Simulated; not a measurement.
**MgO₂: density, localisation and related maps**

The calculation's input:

```
crystal:
  lattice:
    - [-2.1008308157, 2.1008308157, 2.5369793929]
    - [2.1008308157, -2.1008308157, 2.5369793929]
    - [2.1008308157, 2.1008308157, -2.5369793929]
  atoms:
    - { symbol: Mg, position: [0.25, 0.25, 0.0] }
    - { symbol: Mg, position: [0.75, 0.75, 0.0] }
    - { symbol: O, position: [0.6218915834, 0.1218915834, 0.7437831668] }
    - { symbol: O, position: [0.3781084166, 0.8781084166, 0.2562168332] }
    - { symbol: O, position: [0.1218915834, 0.3781084166, 0.5] }
    - { symbol: O, position: [0.8781084166, 0.6218915834, 0.5] }
scf:
  occupations: { method: fixed }
output:
  forces: true
  stress: true
  eigenvalues: true
  write_density: true
  write_potential: true
  elf: true
  volumetric_format: npy
hamiltonian:
  xc: r2scan
basis:
  ecutwfc: 600
kpoints:
  mp_grid: { grid: [8, 8, 8] }
relax:
  f_tol: 0.003
  max_steps: 60
  cell: { stress_tol: 0.03, p_target: 15 }
```

Run with:

```sh
dft run input.yaml --threads 2 --pin off --max-ram 6144MiB --backend cpu --events-out ev --progress --plain --runs-dir out
```

Below, planes, directions and counts refer to the conventional cell (a = 4.28 Å, b = 4.28 Å, c = 5.20 Å, α = 90.00°, β = 90.00°, γ = 90.00°).

The fields are those of the relaxed geometry.

Space group I4/mcm; a generated structure, not necessarily the stable one; computed pressure about 15 GPa in this cell.

Method: DFT r2SCAN, scalar-relativistic, plane waves, PAW.

In a PAW calculation such maps are meaningful between the atoms, not at the nuclei.

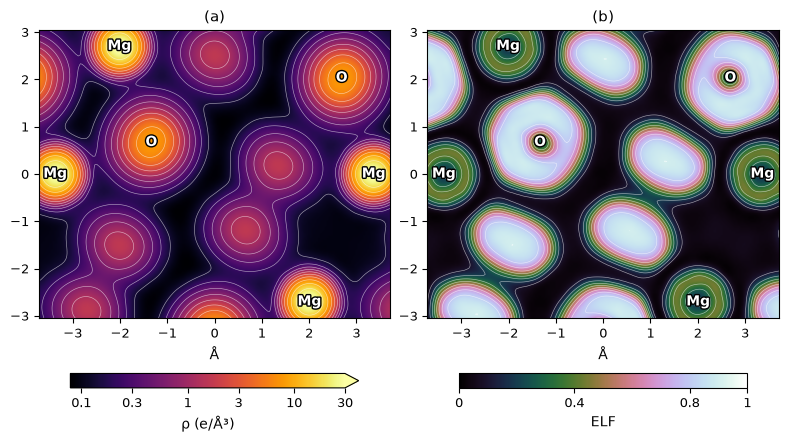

Figure 1. (a) valence pseudo-density; (b) ELF on the (111) plane of the conventional cell.

Q: What do the fields say about this system?

A:
- The section cuts through Mg and O sites.
- Atoms just off the plane (O, 0.7 Å away) can leave unmarked features too.
- Mg–O (2.14 Å): ρ at the midpoint is about 0.31 e/Å³; the ELF peaks at about 0.90 in the valence shell of O, 0.7 Å from its nucleus, and is about 0.35 at the midpoint; a closed-shell, largely ionic contact.
- Between the atoms the lowest density in this plane is 0.08 e/Å³.

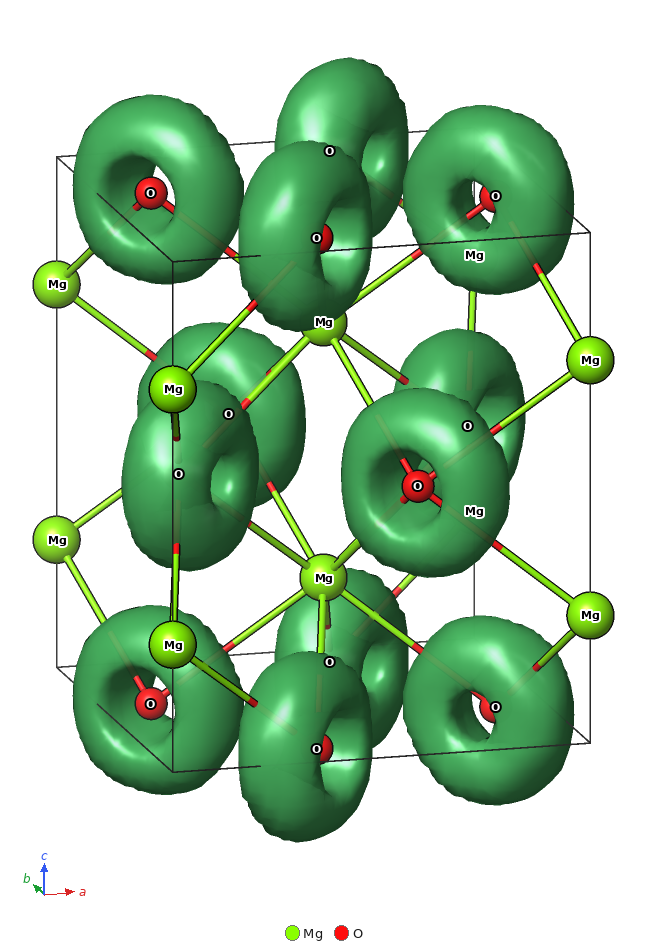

Figure 2. Isosurface of the electron localisation function at 0.75 (green), seen slightly off an axis. Only the valence region is drawn (cores and ρ < 0.01 e/Å³ removed). Sticks mark near contacts.

Q: Identify the bonds, lone pairs and shells in this picture.

A: The surface consists of eight regions wrapped around O (the valence shell of each), counted in one cell of 12 atoms. Any copies at cell faces, edges or corners count once.


O–O (1.46 Å): the ELF peaks at about 0.75 between the atoms.

Q: Does the calculation give a band gap?

A: It is gapped, with a Kohn–Sham gap of 3.8 eV at the computed k-points, an upper bound to the gap of this method.

The r2SCAN cell relaxation behind this (6 atoms in its input) took 42 s (wall time) on 2 threads of Arm Neoverse V2, with a peak memory of 0.54 GiB. The host was shared with other jobs. The program was a development build.
